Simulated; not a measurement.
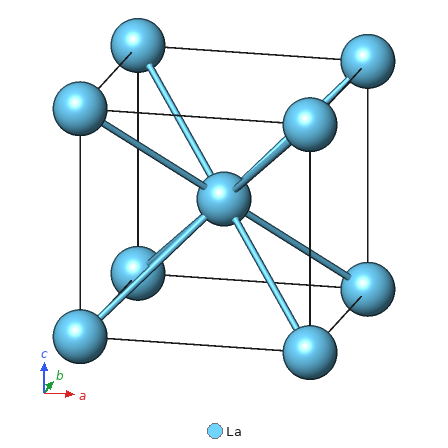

System: La, space group Im-3m (No. 229). The picture shows the conventional cell.

Structure:
```cif
data_structure
_symmetry_space_group_name_H-M 'P 1'
_symmetry_Int_Tables_number 1
_cell_length_a 3.6655
_cell_length_b 3.6655
_cell_length_c 3.6655
_cell_angle_alpha 109.471
_cell_angle_beta 109.471
_cell_angle_gamma 109.471
_cell_volume 37.91
loop_
_atom_site_label
_atom_site_type_symbol
_atom_site_fract_x
_atom_site_fract_y
_atom_site_fract_z
_atom_site_occupancy
La1 La 0.00000 0.00000 0.00000 1
```

Calculation: plane-wave DFT, scalar-relativistic PAW made under PBE with cores redone for the functional, no dispersion; the given relaxed cell is scaled uniformly, energy at zero smearing counts from the unscaled cell, pressure at the given Fermi-Dirac smearing is positive in compression. Level: PBE, spin-polarised.

wave cutoff 420 eV; smearing width 0.05 eV; k mesh 12×12×12.

V(given) is 37.91 Å³/atom.

Predict the energy change per atom against V/V(given). The V/V(given) takes the values 0.88, 0.92, 0.96, 1.00, 1.04, 1.08, 1.12.

A third-order Birch–Murnaghan fit gives V0 = 37.87 Å³/atom, B0 = 26.6 GPa. The energy change per atom is 51.83 meV at V/V(given) 0.88 and 40.03 meV at 1.12; the lowest computed point is at V/V(given) 1.00 (0.00 meV).

```json
{"V/V(given)": "0.88", "energy change per atom (meV)": "51.83"}
{"V/V(given)": "0.92", "energy change per atom (meV)": "21.64"}
{"V/V(given)": "0.96", "energy change per atom (meV)": "4.92"}
{"V/V(given)": "1.00", "energy change per atom (meV)": "0.00"}
{"V/V(given)": "1.04", "energy change per atom (meV)": "5.01"}
{"V/V(given)": "1.08", "energy change per atom (meV)": "18.75"}
{"V/V(given)": "1.12", "energy change per atom (meV)": "40.03"}
```

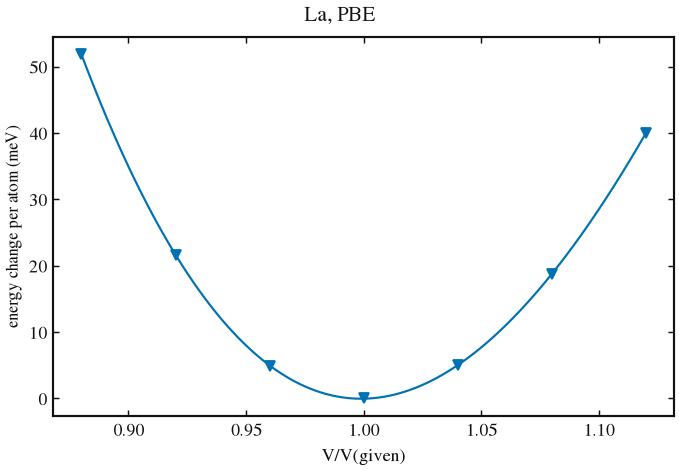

Keep in mind: search for a lower magnetic state is off.

Run times: 7 timed runs behind this (PBE equation of state) took 4.3 to 6.9 s of wall time each (median 5.3 s), on 2 threads of Arm Neoverse V2. Launch command: `dft run input.yaml --threads 2 --pin off --max-ram 6144MiB --backend cpu --events-out ev --progress --plain --runs-dir out`. The hosts were shared with other jobs. The program was a development build.
